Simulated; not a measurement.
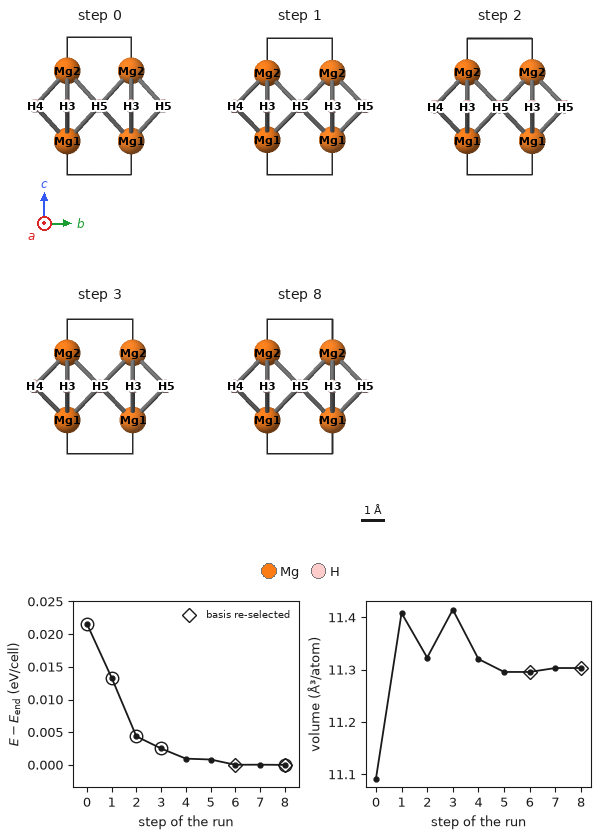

Frames of a relaxation of crystalline Mg₂H₃ (a generated structure, set up in P6/mmm), marked on the history of the run. The picture is a ball-and-stick view of the cell of the calculation, seen along the a axis.

Level of theory: DFT PBE, scalar-relativistic, plane waves, PAW. Set-up: plane-wave cutoff 420 eV; k-point mesh 15 × 15 × 6; occupations gaussian; smearing width 0.1 eV; no spin polarisation; cell and atoms relaxed; force threshold 0.01 eV/Å; at most 80 steps.

### What happens along the run?

The largest moves relative to the cell, 0.028 Å, are those of Mg1 and Mg2. Mg2 goes along −c. H stays in place. Cell: a = b 3.253 → 3.320 Å (+2.1 %), c 6.051 → 5.921 Å (−2.2 %). Volume +1.9 %. Some distances before and after: Mg1–H3 2.244 → 2.227 Å. The space group stays P6/mmm (No. 191). The energy falls by 21.6 meV per cell of the calculation in 6 accepted moves (8 points after the start). The largest force component goes from 0.18 to 0.001 eV/Å. The pressure goes from 0.19 to 0.00 GPa. At 2 points the geometry stayed and the basis and grid were re-selected for the new cell (energy shift of 0.8 meV per cell of the calculation at most each time). Cost: 44 s on 1 thread of Arm Neoverse V1, on a shared host, peak memory 0.37 GiB. Energy changes below include the shifts from bases selected anew. From step 0 to 1: Mg atoms move most (0.07 Å), volume +2.9 %, energy −8.3 meV per cell of the calculation. From step 1 to 2: Mg atoms move most (0.04 Å), volume −0.7 %, energy −9.0 meV per cell of the calculation. From step 2 to 3: volume +0.8 %, energy −1.9 meV per cell of the calculation. From step 3 to 8: volume −1.0 %, energy −2.5 meV per cell of the calculation.

```tsv
step	E − E(0), meV/atom	largest force component, eV/Å	pressure, GPa	volume, Å³/atom	note
0	0.00	0.1770	0.19	11.091	
1	-1.65	0.2760	0.12	11.408	
2	-3.45	0.0728	-0.16	11.323	
3	-3.82	0.0444	-0.29	11.415	
4	-4.13	0.0157	-0.05	11.321	
5	-4.15	0.0057	0.01	11.296	
6	-4.31	0.0057	0.01	11.296	same geometry, new basis
7	-4.31	0.0010	0.00	11.303	
8	-4.32	0.0010	0.00	11.303	same geometry, new basis
```
